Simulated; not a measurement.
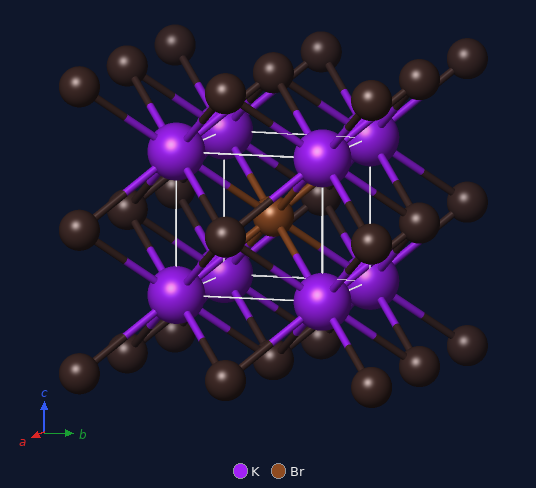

Shown here is a ball-and-stick view of the crystal, taken slightly off an axis. Thin lines show the conventional unit cell, with boundary atoms drawn in all their periodic places. Atoms of adjacent cells appear where they bond to atoms in the box, in fainter colours.

KBr, space group P4/mmm (No. 123), a = 3.976 Å, b = 3.976 Å, c = 3.748 Å, α = 90.00°, β = 90.00°, γ = 90.00°. The structure was taken from a structure type filled with these elements by a generator (whether the compound takes this form wasn't checked). The cell was then strained or its atoms displaced on purpose. It was run through an electronic-structure code as a DFT input.

This one geometry was computed with an electronic-structure code (DFT, plane waves, PAW) at three levels of theory: r2SCAN, PBE and HSE06. It was relaxed with r2SCAN and then strained.

### How does the band gap change with the level of theory?

PBE: a gap of 3.95 eV, indirect; r2SCAN: a gap of 4.70 eV, indirect; HSE06: a gap of 5.13 eV, indirect.

### Collect the results in a table.

| level | cutoff (eV) | k-mesh of the run's cell | gap (eV) | pressure (GPa) |
| --- | --- | --- | --- | --- |
| r2SCAN | 500 | 6×6×6 | 4.70 | 1.3 |
| PBE | 420 | 6×6×6 | 3.95 | 2.2 |
| HSE06 | 420 | 4×4×4 | 5.13 | 1.8 |

Gaps are taken on the k-mesh, the band path or extra points of each run.

Wall time of the runs with 2 atoms in the input: PBE single point, 1.4 s; r2SCAN single point, 3 s; HSE06 single point, 18 s. They ran on 4 threads of Arm Neoverse N1. Launch command: `dft run input.yaml --threads 4 --pin off --max-ram 3686MiB --backend cpu --events-out ev --progress --plain --runs-dir out`. This isn't a like-for-like benchmark. The hosts were shared, and the program was a development build.
